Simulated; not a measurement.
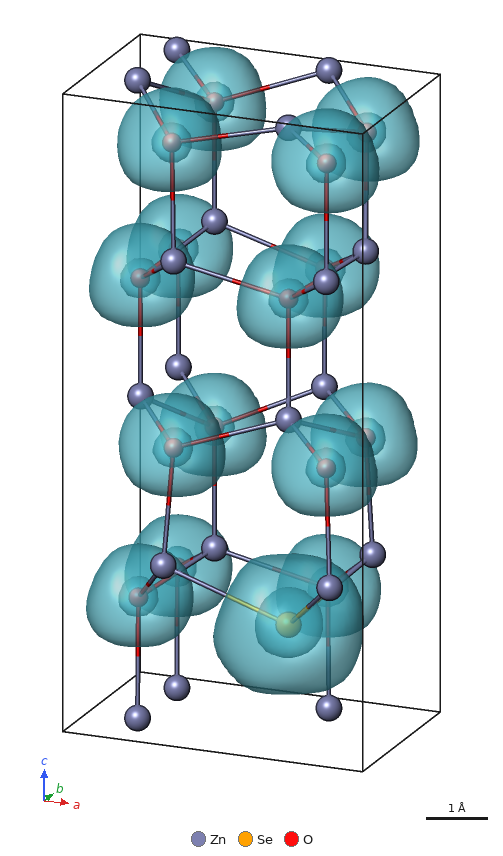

Figure. Zn16SeO15. Isosurface of the electron localisation function at 0.65 (cyan), seen slightly off an axis. Only the valence region is drawn (cores and ρ < 0.01 e/Å³ removed). Sticks mark near contacts.

Space group P3m1; a generated structure, not necessarily the stable one.

Computed with DFT r2SCAN, scalar-relativistic, plane waves, PAW.

Core electrons are frozen (PAW), and the valence fields are smoothed inside the atomic spheres.

**Where are the electrons localised?**

The ELF exceeds this value in 15 regions wrapped around O (the valence shell of each) and one region wrapped around Se (its valence shell), counted in one cell of 32 atoms. Regions shared between cells count once. Profiles from the grid: Zn–O (1.96 Å): the ELF peaks at about 0.85 in the valence shell of O, 0.6 Å from its nucleus, and is about 0.25 at the midpoint (no localised pair shows between them). Zn–Se (2.29 Å): the ELF is about 0.60 at the midpoint.

**Does the calculation give a band gap?**

It is gapped, with a Kohn–Sham gap of 0.68 eV at the computed k-points, an upper bound to the gap of this method.

The run behind this (32 atoms in its input) took 36 s (wall time) on 8 threads of Intel Xeon 6975P-C (Granite Rapids), with a peak memory of 4.6 GiB. Launch command: `dft run input.yaml --threads 8 --pin off --max-ram 22528MiB --backend cpu --events-out ev --progress --plain --runs-dir out`. The host was shared, and the program was a development build.
